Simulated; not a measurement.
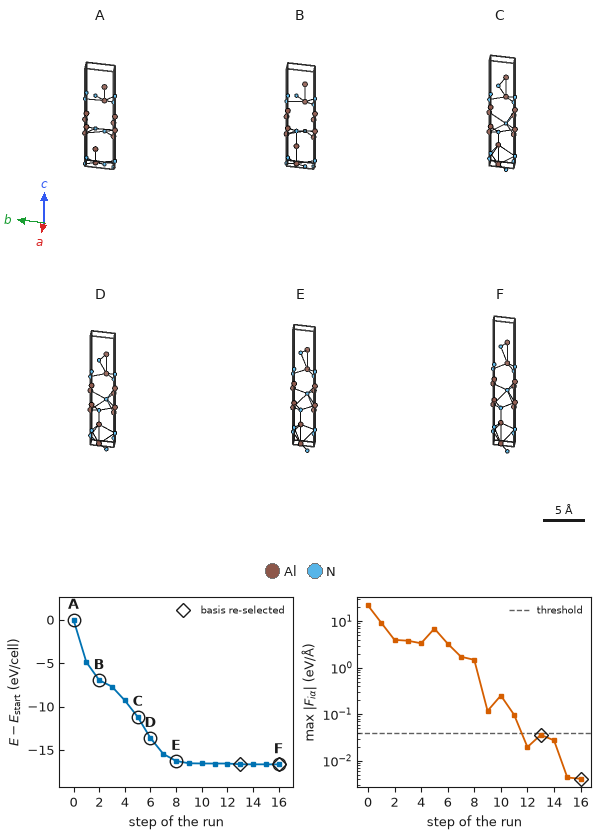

Frames of a relaxation of a crystal of AlN (a generated structure, set up in R3m) (coarse preliminary run), marked on the history of the run. Style: ball-and-stick. Shown: the conventional cell (3 times the calculation's cell), from a free direction. Lengths and directions refer to the drawn axes.

Computed with an electronic-structure code, DFT PBE, scalar-relativistic, plane waves, PAW. (plane-wave cutoff 420 eV; k-point mesh 6 × 6 × 6; occupations gaussian; smearing width 0.1 eV; no spin polarisation; cell and atoms relaxed; force threshold 0.04 eV/Å; at most 70 steps)

What happens along the run?

The largest move relative to the cell is that of an N atom, 1.27 Å along +c. Largest moves by element: N 1.27 Å, Al 0.26 Å. The drawn cell changes as follows: a = b 4.164 → 3.028 Å (−27.3 %), c 12.246 → 15.509 Å (+26.6 %); the volume changes by −33.0 %. Among the contacts that change: Al–Al 1.702 → 2.606 Å, Al–N 2.820 → 1.920 Å, Al–N 2.575 → 1.867 Å, Al–N 2.412 → 1.882 Å. New near contacts form: Al–N (2.58 → 1.87 Å), Al–N (2.82 → 1.92 Å). Among the angles between lasting bonds that change: Al–Al–N 85.4° → 111.7°, Al–N–Al 119.4° → 107.1°, N–Al–N 119.4° → 107.1°. The space group stays R3m (No. 160). The energy falls by 16.641 eV per cell of the calculation in 14 accepted moves (16 points after the start). Largest force component: 22 eV/Å at the start, 0.0041 eV/Å at the end. The pressure goes from 11.74 to 0.06 GPa. The SCF was repeated twice at an unchanged geometry on a basis and grid sized afresh for the cell, which shifted the energy by 88.4 meV per cell of the calculation at most. Cost: 76 s on 1 thread of Intel(R) Xeon(R) Processor @ 2.70GHz (shared host), peak memory 0.38 GiB. Energy changes below include the shifts from bases selected anew. From step 0 to 2: an Al atom moves most (0.37 Å), volume −10.2 %, energy −6.948 eV per cell of the calculation. From step 2 to 5: an N atom moves most (0.55 Å), volume −12.5 %, energy −4.224 eV per cell of the calculation. From step 5 to 6: an N atom moves most (0.22 Å), volume −4.6 %, energy −2.441 eV per cell of the calculation. From step 6 to 8: an N atom moves most (0.34 Å), volume −15.6 %, energy −2.638 eV per cell of the calculation. From step 8 to 16: Al and N atoms move most (0.05 Å), volume +5.8 %, energy −0.391 eV per cell of the calculation.

```
step  E − E(0), meV/atom  largest force component, eV/Å  pressure, GPa  volume, Å³/atom                      note
   0                0.00                        21.9616          11.74           15.326                          
   1            -1216.68                         9.3260          -1.48           14.445                          
   2            -1736.96                         3.9823          -2.01           13.762                          
   3            -1922.54                         3.8220           2.96           13.427                          
   4            -2320.38                         3.3637          -4.56           13.058                          
   5            -2792.93                         6.9666          -2.51           12.048                          
   6            -3403.12                         3.3055         -10.80           11.498                          
   7            -3861.64                         1.7274          -5.12           10.700                          
   8            -4062.64                         1.4812          13.74            9.705                          
   9            -4130.05                         0.1180           5.95            9.851                          
  10            -4135.15                         0.2527           0.51           10.066                          
  11            -4136.27                         0.0970           0.09           10.148                          
  12            -4136.30                         0.0197           0.01           10.156                          
  13            -4158.41                         0.0360           1.69           10.156  same geometry, new basis
  14            -4159.97                         0.0275           0.20           10.246                          
  15            -4159.94                         0.0044           0.00           10.265                          
  16            -4160.36                         0.0041           0.06           10.265  same geometry, new basis
```
